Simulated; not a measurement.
## Run report: Al, single-point calculation

Al (Im-3m, 1 atom in the cell), computed with DFT, PBEsol, PAW with the program's default frozen-core files, scalar-relativistic, no spin polarisation.

Its volume is 0.43 times that of the source entry. It belongs to a series of runs on one base structure; here: volume scaled by 0.43, PAW files, ecut 250. Figures and captions count atoms from 1; the log counts them from 0 in places.

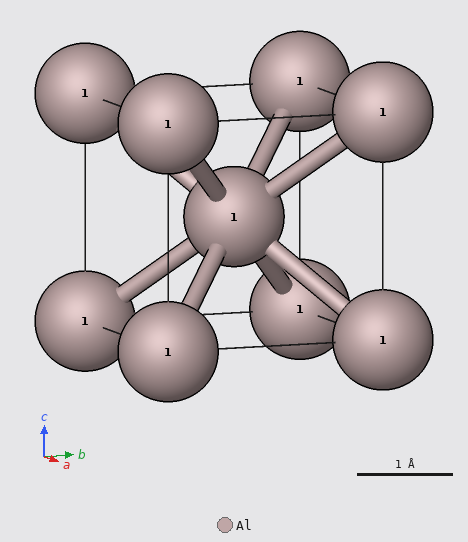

The structure as given in the input (ball-and-stick view of the cell 2 times as large as that of the calculation, set on its symmetry axes, seen slightly off an axis; atoms are numbered from 1 in the order of the input). An atom can appear more than once, as a periodic image. Near neighbours in the periodic cell (some may lie outside the picture): Al has 8 Al at 2.10 Å.

## Results in brief

| quantity | value |
| --- | --- |
| outcome | converged |
| space group (tolerance 0.01 Å) | Im-3m (229) |
| electrons treated | 3 |
| free energy | −519.1223 eV |
| Fermi energy | 19.964 eV |
| pressure | 360.85 GPa |
| largest force (length of the vector) | under 0.001 eV/Å |
| hardware | 1 thread of AMD EPYC (Zen 3), 32 GiB of memory available, shared host |
| wall time | 1.1 s |
| peak memory | 0.3 GiB |

Warnings of the run: the cutoff is below the recommended one.

## Input
```yaml
crystal:
  lattice:
    - [-1.211545963, 1.211545963, 1.211545963]
    - [1.211545963, -1.211545963, 1.211545963]
    - [1.211545963, 1.211545963, -1.211545963]
  atoms:
    - { symbol: Al, position: [0.0, 0.0, 0.0] }
kpoints:
  mp_grid: { grid: [17, 17, 17] }
scf:
  occupations: { method: fermi_dirac, width: 0.05 }
hamiltonian:
  xc: pbesol
  pseudopotentials: { kind: paw }
output:
  forces: true
  stress: true
  eigenvalues: true
  write_density: true
  write_potential: true
  elf: true
  volumetric_format: npy
basis:
  ecutwfc: 250
```

Launched with:
```bash
dft run input.yaml --threads 1 --pin off --max-ram 2048MiB --backend cpu --events-out ev --progress --plain --runs-dir out
```

## Output
```
Warning: basis.ecutwfc = 250 eV is below the records' recommended 420 eV, and the density's cutoff is lower with it unless basis.ecutrho_ratio is high enough to keep the records' density cutoff: compare with a run at a higher cutoff
Engine: dft, x86_64-unknown-linux-gnu
Pseudopotentials: kind: paw
Pseudopotential: Al, paw, valence charge 3, recommended cutoff 420 eV (normal), Al.paw
Functional definition: PBEsol
  exchange = pbesol_x
  correlation = pbesol_c
Crystal: 1 atoms, lattice volume = 7.113 Å³
Basis set: ecut = 250 eV, 55 PW (Γ), exchange–correlation on 24×24×24 points (8 copies of the dense FFT grid, shifted against one another)
Bands: 6, of which v1, the nominal top of the filled ones, is band 2 counted from 1 (1 counted from 0)
Symmetry: 48 space group operations
Space group: Im-3m (ITA 229), of the structure as read, at distance tolerance 1.9e-5 Å
k-points: 165 of 4913
Non-local potential: Al, projectors of the file, l = 0: 2, l = 1: 2, l = 2: 1
PAW form: soft (Blöchl's): semilocal exchange-correlation on the pseudo side does not see the compensation charge
PAW frozen core: Al, regenerated for the run's functional, and the local potential with it (the file was generated under x = pbe(κ = 0.804, μ = 0.2195149727645171), c = pbe(β = 0.06672455060314922))
PAW one-centre angular grid: Al, 110 points (default); XC on 64 Gauss nodes
Initial density: superposition of atomic densities (neutral atoms: chi_scale 0, normalization atom), corrected by the library's trained network
Initial wavefunctions: pseudopotential atomic-orbital guess
Functional: x = pbesol(κ = 0.804, μ = 0.12345679012345678), c = pbesol(β = 0.046)
SCF iter   1: F=—  HF=-519.128205 eV  |F-HF|=—  |Δ(HF+E_count)|=         —  Δρ=9.31e-3  dr2=9.72e-4  ethr=1.77e-3  ⟨swp⟩=5.7  Hψ=9059  notcnv=0
preconditioner: auto → none  [metal: Δε(μ)=0.093 eV  Ē_g=22.553 eV  σ=0.050 eV  W_gap=0.42  n_scr=0 (ndim 8)  ℏωp=24.1 eV  f_vac=0.000  D(μ)=0.33/eV (n_scr^D=0)]
SCF iter   2: F=—  HF=-519.123833 eV  |F-HF|=—  |Δ(HF+E_count)|=   4.37e-3  Δρ=4.73e-3  dr2=2.64e-4  ethr=3.24e-5  ⟨swp⟩=3.0  Hψ=2974  notcnv=0  defer=27
SCF iter   3: F=—  HF=-519.122516 eV  |F-HF|=—  |Δ(HF+E_count)|=   1.32e-3  Δρ=1.21e-4  dr2=3.69e-7  ethr=8.82e-6  ⟨swp⟩=2.1  Hψ=1473  notcnv=0  defer=27
SCF iter   4: F=—  HF=-519.122271 eV  |F-HF|=—  |Δ(HF+E_count)|=   2.46e-4  Δρ=7.49e-6  dr2=8.64e-10  ethr=3.33e-9  ⟨swp⟩=8.0  Hψ=7052  notcnv=0
iter 5 did not close the SCF: its close was put off for the readings that it lacked (scf_convergence_deferred on its scf_iter line)
SCF iter   5: F=-519.122271 eV  HF=-519.122271 eV  |F-HF|=1.22e-11  |Δ(HF+E_count)|=  4.38e-10  Δρ=1.55e-6  dr2=3.73e-11  ethr=2.88e-11  ⟨swp⟩=1.9  Hψ=1162  notcnv=0
SCF iter   6: F=-519.122271 eV  HF=-519.122271 eV  |F-HF|=2.27e-13  |Δ(HF+E_count)|=  1.19e-11  Δρ=2.75e-8  dr2=1.75e-14  ethr=1.24e-12  ⟨swp⟩=3.8  Hψ=3087  notcnv=0
SCF 1 converged in 6 iterations: F = -519.122271 eV  dr2 = 1.75e-14
  greatest PAW one-centre occupation: 0.623 electrons in one spin orbital (limit 2), on the Al atom at site 0 (counted from 0), in its partial waves of l = 0
```

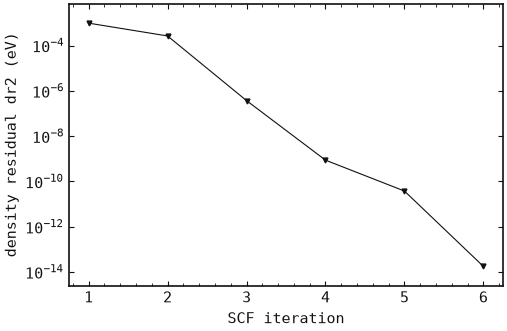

Convergence of the self-consistent field: density residual dr2 against the SCF iteration. The residual falls at every step.

```
SCF converged after 6 iterations
Free energy (F): -519.122271 eV
Harris-Foulkes:  -519.122271 eV  (|F-HF|=2.27e-13)
Internal energy: -519.119460 eV  (E = F + TS)
E sigma→0 (E₀):  -519.120865 eV
Entropy (-TS):   -0.002811 eV (-2.811 meV/atom)
Fermi energy:    19.963925 eV
--- Per-component energies (eV) ---
  E_band       = 39.150723
  E_kinetic    = 41.864670
  E_local      = 23.322251  (includes V_loc(G=0)·N_el)
  E_nonlocal   = 16.377049
  E_hartree    = 0.721084
  E_xc         = -46.277987
  E_vxc        = -37.613048  (∫ρ·V_xc dr)
  E_paw        = -457.825132  (= ΣΔE_a)
  E_vpaw       = -6.242335  (= ΣTr[D̂ρ^β])
  E_aug_tail   = -0.000032  (compensation charges beyond the density's cutoff)
  E_ewald      = -97.320502
  E_core_change = 0.019139  (= ΣΔE_core)
  E_smearing   = -0.002811  (= −TS)
  E_closure    = 0.000000  (closes the sum)
  Σ components = -519.122271   (vs F -519.122271, Δ=0.00e0)
--- Forces (eV/Å), atoms counted from 1 ---
  atom   1  Al    -0.00000000     0.00000000    -0.00000000
  max |Σ_I F_I| component: 1.13e-32 eV/Å
--- Stress (GPa, compression-positive) ---
      360.847390      -0.000000      -0.000000
        0.000000     360.847390       0.000000
       -0.000000      -0.000000     360.847390
  P = ⅓ Tr σ = 360.8474 GPa (3608.474 kbar)
--- Band table (eV; the first three rows and the last of 165) ---
  k-point 0: bands = ["2.1558", "39.5036", "39.5036", "39.5036", "44.4322", "44.4322"]
  k-point 1: bands = ["2.3297", "38.2875", "38.7195", "39.4541", "42.9671", "43.5613"]
  k-point 2: bands = ["2.8511", "35.0096", "37.0886", "39.3336", "42.1370", "42.4026"]
  k-point 164: bands = ["20.1243", "20.9537", "25.2668", "25.2668", "25.9580", "41.7195"]
```

## File rho_z.tsv
```
# z_ang	rho[e/angstrom^3]
# format = dft-planar-average/11
# lattice	-1.211545963	1.211545963	1.211545963
# lattice	1.211545963	-1.211545963	1.211545963
# lattice	1.211545963	1.211545963	-1.211545963
# sites	1
# site	13	0.000000000	0.000000000	0.000000000
0.000000	3.572146e-1
0.174872	3.641469e-1
0.349743	3.840423e-1
0.524615	4.151826e-1
0.699486	4.530152e-1
0.874358	4.858811e-1
1.049230	4.990915e-1
1.224101	4.858811e-1
1.398973	4.530152e-1
1.573844	4.151826e-1
1.748716	3.840423e-1
1.923588	3.641469e-1
```

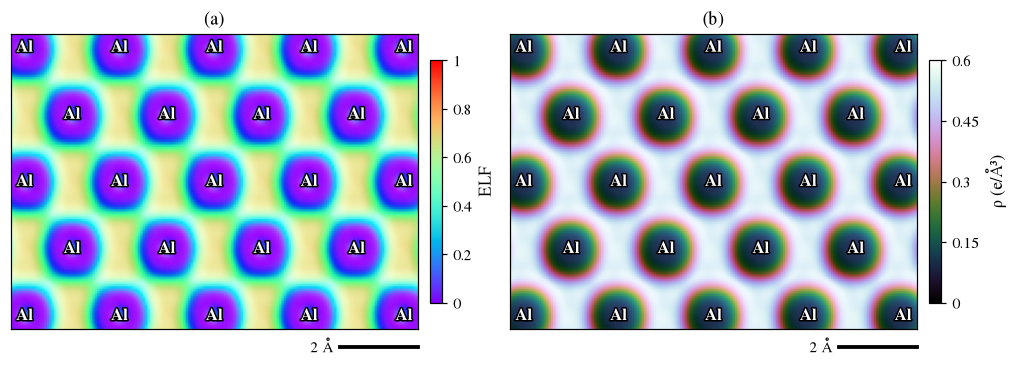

(a) electron localisation function; (b) valence pseudo-density on the (101) plane of the conventional cell. Al–Al (2.10 Å): ρ at the midpoint is about 0.49 e/Å³, a local maximum along the line; the ELF is about 0.50 at the midpoint, as expected for metallic bonding. Away from the nuclei the density in this plane falls to 0.46 e/Å³ at its lowest. In a PAW calculation such maps are meaningful between the atoms, not at the nuclei.

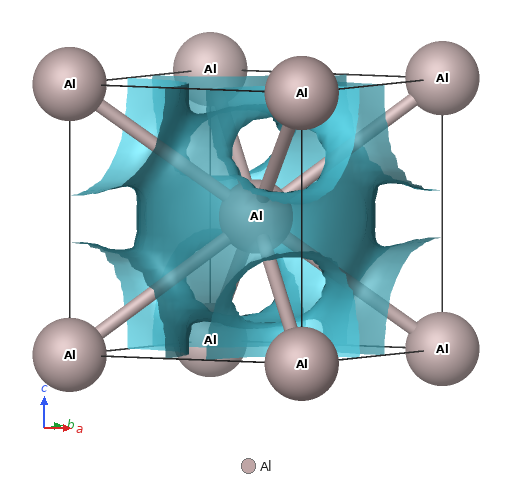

Isosurface of the electron localisation function at 0.65 (cyan), seen at an oblique angle. Only the valence region is drawn (cores and ρ < 0.01 e/Å³ removed). Sticks mark near contacts. The outline is the cell set on symmetry axes.
